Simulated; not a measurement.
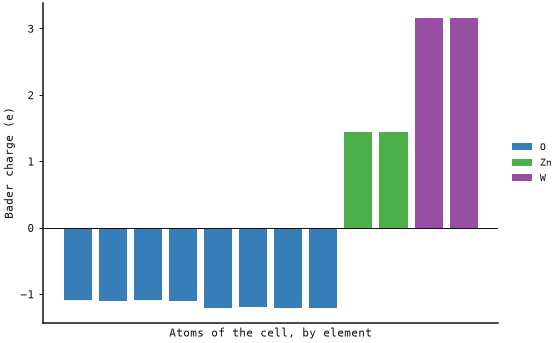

Bader charges of the atoms (positive: electrons lost).

System: ZnWO₄, space group P1 (No. 1), 12 atoms in the cell, a distorted cell.

```yaml
crystal:
  lattice:
    - [4.85401, -0.01322, -0.01608]
    - [-0.01611, 5.86385, -0.01572]
    - [-0.07314, -0.01339, 5.03158]
  atoms:
    - { symbol: Zn, position: [0.49805, 0.68686, 0.25390] }
    - { symbol: Zn, position: [0.50182, 0.30954, 0.74928] }
    - { symbol: W, position: [0.00502, 0.17918, 0.24803] }
    - { symbol: W, position: [0.99544, 0.82088, 0.75158] }
    - { symbol: O, position: [0.24336, 0.35574, 0.38465] }
    - { symbol: O, position: [0.75982, 0.35675, 0.11532] }
    - { symbol: O, position: [0.76266, 0.64460, 0.61014] }
    - { symbol: O, position: [0.24473, 0.64386, 0.88735] }
    - { symbol: O, position: [0.20117, 0.89157, 0.47589] }
    - { symbol: O, position: [0.79626, 0.88990, 0.02577] }
    - { symbol: O, position: [0.80270, 0.11049, 0.52398] }
    - { symbol: O, position: [0.20315, 0.10657, 0.97093] }
```

DFT with r2SCAN, PAW plane waves, no spin polarisation, 4×3×4 k mesh.

> Which way does charge flow, and how much?

The Bader charges are W +3.16 e, Zn +1.44 e and O from −1.21 to −1.09 e. Summed over the cell, W gives up most (6.3 e) and O takes most (9.2 e).

The atoms aren't at rest in this cell (largest force 7.3 eV/Å), so the relaxed material can differ. The cell is at 18 GPa in this functional. Spin-orbit coupling is left out, which matters for W.

Time and hardware: the run behind this (12 atoms in its input) needed 2.3 min (wall time) on 2 threads (processor not recorded). The program was a development build.
